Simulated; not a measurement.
Au (R-3m, No. 166): the end point of a relaxation with DFT r2SCAN, scalar-relativistic, plane waves, PAW; the starting structure was generated, so it need not be a known form of this composition.

Space group R-3m:H (No. 166). a = 7.240 Å, b = 7.240 Å, c = 19.647 Å, α = 90.00°, β = 90.00°, γ = 120.00°
```
atom  site  symmetry       x       y       z
  Au   18h        .m  0.7962  0.2038  0.2286
  Au   18h        .m  0.2095  0.7905  0.0276
```

Q: What will a HAADF-like image along [210] show? Simulated incoherent Z contrast: every atom adds Z^1.8 spread by a probe of 0.53 Å full width; channelling and multiple scattering are left out. The probe carries 25 % of its weight in a tail 2.5 times as wide.

A: The columns repeat on a rectangular net of 3.62 × 6.55 Å (plane group p2mm). All columns are alike (Au). The shortest distance between visible columns is 0.81 Å in projection. Along the beam the structure repeats every 12.54 Å (by the cell; the image doesn't show it).

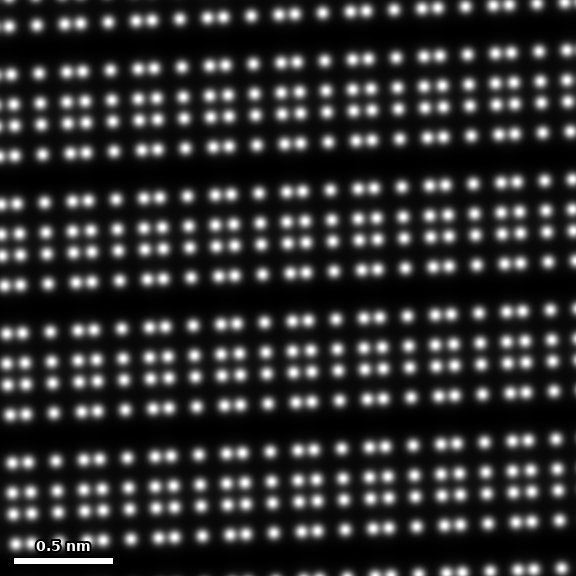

The simulated image.

Time and hardware: the r2SCAN cell relaxation behind this (12 atoms in its input) took 3.6 min (wall time) on 4 threads (processor not recorded). The program was a development build.
